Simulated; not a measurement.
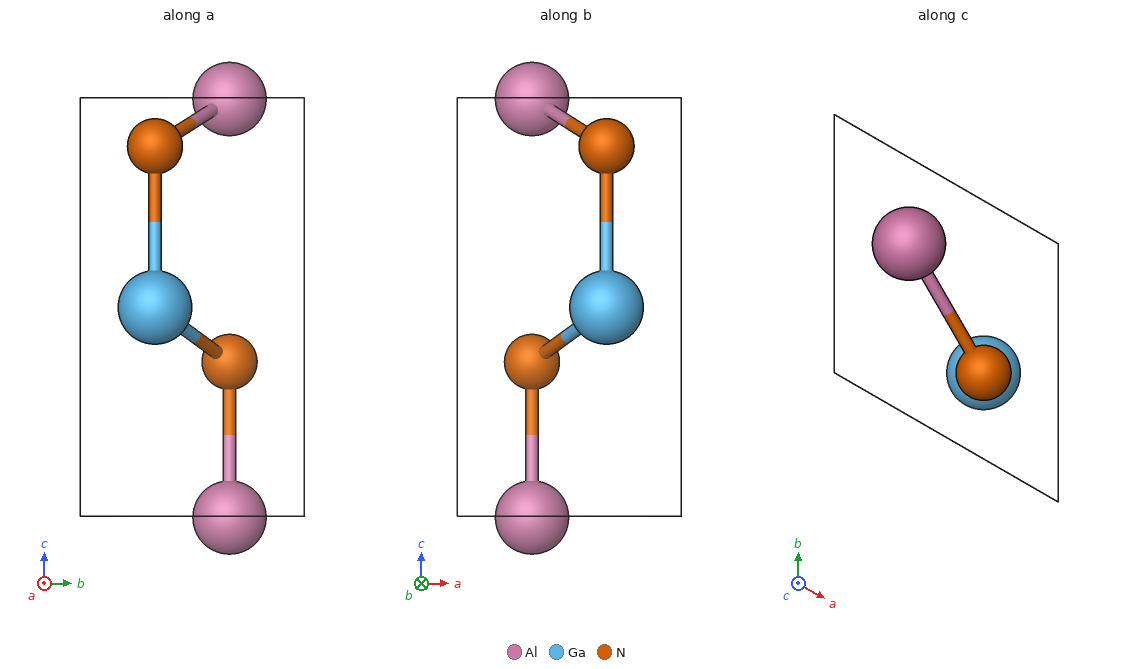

The image is a ball-and-stick drawing of a crystal, viewed along the a axis, along the b axis and along the c axis. The edges of the conventional unit cell are marked.

Lattice parameters: a = 3.1434 Å, b = 3.1434 Å, c = 5.0930 Å, α = 90.000°, β = 90.000°, γ = 120.000°.

Q: Write down what is shown as a CIF with its space group and independent sites, with free fractional coordinates to two decimals.

A:
```cif
data_structure
_symmetry_space_group_name_H-M 'P 3 m 1'
_symmetry_Int_Tables_number 156
_cell_length_a 3.1434
_cell_length_b 3.1434
_cell_length_c 5.0930
_cell_angle_alpha 90.000
_cell_angle_beta 90.000
_cell_angle_gamma 120.000
_cell_volume 43.58
loop_
_atom_site_label
_atom_site_type_symbol
_atom_site_symmetry_multiplicity
_atom_site_Wyckoff_symbol
_atom_site_fract_x
_atom_site_fract_y
_atom_site_fract_z
_atom_site_occupancy
Al1 Al 1 b 0.3333 0.6667 0.00 1
Ga1 Ga 1 c 0.6667 0.3333 0.50 1
N1 N 1 b 0.3333 0.6667 0.37 1
N2 N 1 c 0.6667 0.3333 0.88 1
```

The cell started as a structure type filled with these elements by a generator (whether the compound takes this form wasn't checked). Earlier steps of the study may have refined or changed the cell and positions. A calculation with the program used it as input.
